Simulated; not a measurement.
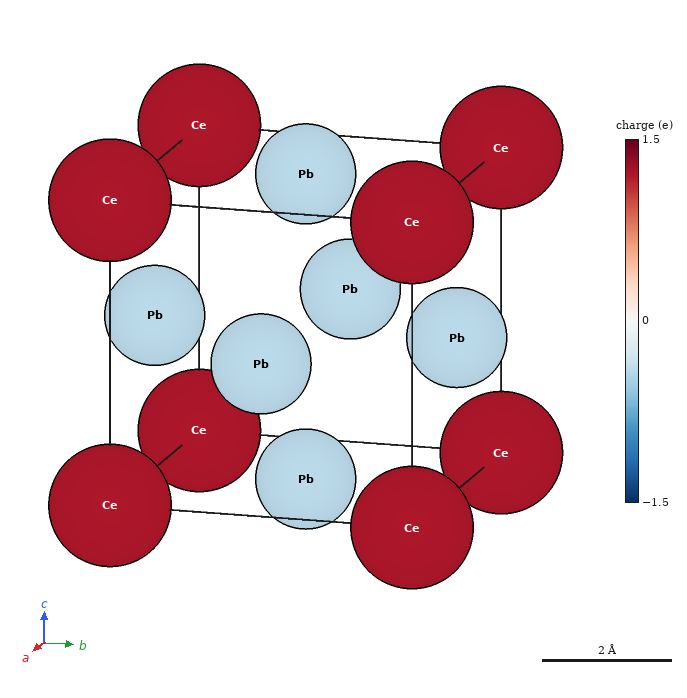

The image is a spheres-only drawing of a crystal, viewed slightly off an axis. Thin lines show the simulation cell, with boundary atoms drawn in all their periodic places. The atoms of this CePb3 cell are coloured by their Bader charge.

Level of theory: DFT, PAW plane waves, PBE. Settings were a cutoff energy of 420 eV, k-points on a 5×5×5 grid, Fermi-Dirac smearing of 0.1 eV, no spin polarisation (a spin-restricted run, not always the ground state).

Q: What charges do the elements carry?

A: Most positive: Ce; most negative: Pb. Charges: about Ce +1.2 e; Pb -0.4 e.

The structure is a generated cell, made by putting these elements into a known structure type (the compound may or may not exist in this form); no relaxation was done. The program was used for an electronic-structure calculation on it.

Time and hardware: the run behind this (4 atoms in its input) took 33 s on one thread (processor not recorded). Command: `dft run input.yaml --threads 1 --pin off --max-ram 2560MiB --backend cpu --events-out ev --progress --plain --runs-dir out`. The program was a development build.
